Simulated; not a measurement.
```
Fe Pt
1.0
     2.72910    0.00000    0.00000
     0.00000    2.72910    0.00000
     0.00000    0.00000    3.76523
Fe Pt
1 1
Direct
  0.50000 0.50000 0.50000
  0.00000 0.00000 0.00000
```

Space group P4/mmm; a structure generated by program, which may or may not match a known phase; spin-polarised.

All numbers below come from an electronic-structure code, DFT PBE, scalar-relativistic, plane waves, PAW.

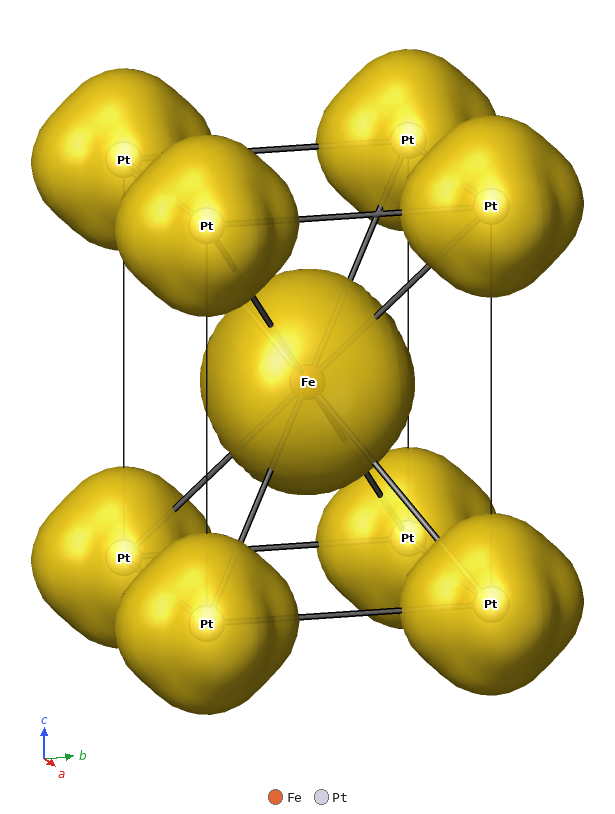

FePt. Isosurfaces of the magnetisation density (up minus down) at +0.08 (yellow) and −0.08 e/Å³ (cyan), seen slightly off an axis. Sticks mark near contacts.

The density is the valence pseudo-density of a PAW calculation; it isn't the true density close to the nuclei.

Question: Describe the spin distribution.

Answer: The largest spin moments sit on Fe: +3.0 μB in one cell of 2 atoms, with smaller moments on other sites: Pt (up to +0.38 μB): parallel main moments, as the calculation's own cell holds one site of this kind. The cell of the calculation (2 atoms) carries 3.3 μB of net spin moment. Only one sign reaches the isovalue.

Time and hardware: the PBE cell relaxation behind this (2 atoms in its input) took 7.8 min on one thread of Intel Xeon at 2.5 GHz (Skylake/Cascade Lake), with a peak memory of 0.82 GiB. The host was shared, and the program was a development build.
